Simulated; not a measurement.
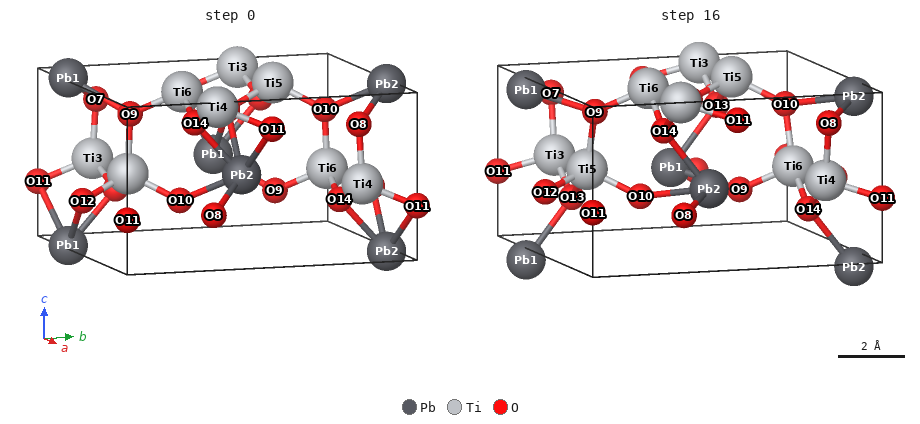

The structure of a crystal of Ti2PbO4 (a generated structure, set up in Ama2) before (left) and after (right) a relaxation, at one scale.

Style: ball-and-stick. Shown: the conventional cell (2 times the calculation's cell), slightly off an axis. Lengths and directions refer to the drawn axes.

The start is a swapped structure.

These are results of DFT, PAW plane waves, r2SCAN, not measurements.

The input:
```yaml
crystal:
  lattice:
    - [-8.50174543, 0.0, 0.0]
    - [0.0, 0.0, 5.17540645]
    - [0.0, 4.67174657, 2.58770373]
  atoms:
    - { symbol: Pb, position: [0.75, 0.9697, 0.0564] }
    - { symbol: Pb, position: [0.25, 0.0261, 0.9436] }
    - { symbol: Ti, position: [0.9476, 0.2871, 0.3452] }
    - { symbol: Ti, position: [0.0524, 0.6323, 0.6548] }
    - { symbol: Ti, position: [0.5524, 0.2871, 0.3452] }
    - { symbol: Ti, position: [0.4476, 0.6323, 0.6548] }
    - { symbol: O, position: [0.9405, 0.631, 0.3652] }
    - { symbol: O, position: [0.0595, 0.9962, 0.6348] }
    - { symbol: O, position: [0.5595, 0.631, 0.3652] }
    - { symbol: O, position: [0.4405, 0.9962, 0.6348] }
    - { symbol: O, position: [0.0, 0.3257, 0.0] }
    - { symbol: O, position: [0.5, 0.3257, 0.0] }
    - { symbol: O, position: [0.75, 0.1309, 0.3812] }
    - { symbol: O, position: [0.25, 0.5121, 0.6188] }
  symmetry: { tolerance: 0.0003 }
kpoints:
  mp_grid: { grid: [3, 5, 5], shift: [0, 0, 0] }
magnetization:
  spin_polarized: false
scf:
  occupations: { method: fermi_dirac }
  lower_state_search: "off"
hamiltonian:
  pseudopotentials: { kind: paw }
  xc: r2scan
basis:
  ecutwfc: 500
  fft_grid_basis: typed
relax:
  max_steps: 60
  cell: { p_target: 0.0 }
  f_tol: 0.03
output:
  forces: true
  stress: true
  eigenvalues: true
  bader: false
  populations: true
  elf: true
  write_potential: true
  volumetric_format: npy
  dos:
    e_range: [-12, 8]
    de: 0.05
    projected: { site_lists: { O: [O], Pb: [Pb], Ti: [Ti] } }
  write_density: true
checkpoint:
  read: saved_state
```

Launched with:
```bash
dft run input.yaml --threads 2 --pin off --max-ram 2560MiB --backend cpu --events-out ev --progress --plain --runs-dir out
```

> Describe what moved and what it gained.

After 14 accepted moves (16 points after the start) the energy has fallen by 217 meV per atom. The largest force component goes from 1.7 to 0.0049 eV/Å. Pressure: 16.52 GPa at the start and −0.01 GPa at the end. The line search rejected the trial step at point 3 of the run, counted from 0. The SCF was repeated once at an unchanged geometry on a basis and grid sized afresh for the cell, which shifted the energy by 0.5 meV per atom at most. The largest moves relative to the cell, 0.43 Å, are those of Pb1 and Pb2. Pb1 goes roughly along −c. By element the largest moves are Pb 0.43 Å, O 0.37 Å, Ti 0.26 Å. The drawn cell changes as follows: a 8.502 → 9.033 Å (+6.3 %), b 9.343 → 9.330 Å (−0.1 %), c 5.175 → 5.253 Å (+1.5 %); the volume changes by +7.7 %. Some distances before and after: Pb1–O11 2.732 → 3.318 Å, Ti3–Ti5 3.360 → 3.086 Å, Ti3–Ti4 3.095 → 3.342 Å, Pb1–O7 2.369 → 2.611 Å. Among the angles between lasting bonds that change: O10–Ti6–O14 110.8° → 141.3°, Pb1–O9–Ti5 113.2° → 85.6°, Ti4–O14–Ti6 132.8° → 109.5°. The space group stays Ama2 (No. 40). The run took 15 min on 2 threads of Arm Neoverse V1, on a shared host, peak memory 1.1 GiB.
